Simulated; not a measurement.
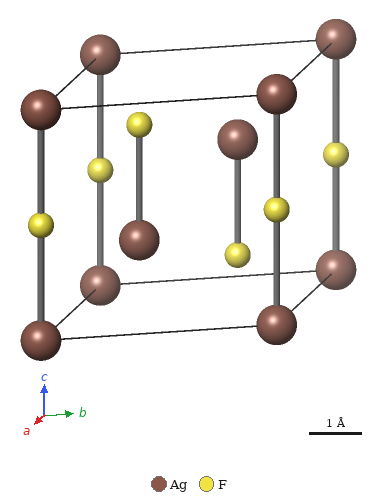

Phonons of solid AgF (a generated structure), space group R-3m (No. 166), at the zone centre. The picture is a ball-and-stick view of the conventional cell (3 times the calculation's cell), seen slightly off an axis. Lengths and directions refer to the drawn axes.

These are results of DFT PBE, scalar-relativistic, plane waves, PAW, not measurements.

Input
```yaml
crystal:
  lattice:
    - [2.3638216352, 1.3647530574, 1.5234445893]
    - [-2.3638216352, 1.3647530574, 1.5234445893]
    - [0.0, -2.7295061148, 1.5234445893]
  atoms:
    - { symbol: Ag, position: [0.0, 0.0, 0.0] }
    - { symbol: F, position: [0.5, 0.5, 0.5] }
basis:
  ecutwfc: 420
kpoints:
  mp_grid: { grid: [18, 18, 18] }
hamiltonian:
  xc: pbe
scf:
  occupations: { method: fermi_dirac, width: 0.15 }
output:
  eigenvalues: true
phonons:
  method: dfpt
  eigenvectors: true
```

Launched with:
```bash
dft run input.yaml --threads 1 --pin off --max-ram 2048MiB --backend cpu --events-out ev --progress --plain --runs-dir out
```

The frequencies depend somewhat on the k-mesh and the smearing.

### Which optical modes does it have, at what frequencies, and is it stable there?

The calculation's cell holds 2 atoms, so there are 3 optical modes, in 2 levels. The optical modes span E_u + A₂u. No level is unstable.

```
level  symmetry  frequency (cm⁻¹)         activity
    1       E_u                42  infrared-active
    2       A₂u               308  infrared-active
```

In this calculation the crystal has no gap, so free carriers would screen its infrared response.

The displacement patterns (one member of each degenerate set):

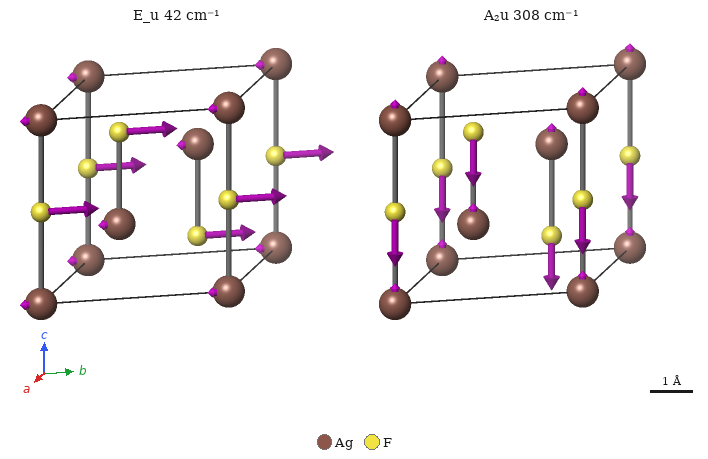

The PBE phonon run behind this took 5.9 min of wall time on one thread of Intel Xeon Platinum 8488C (Sapphire Rapids), with a peak memory of 1.6 GiB. The host was shared with other jobs. The program was a development build.
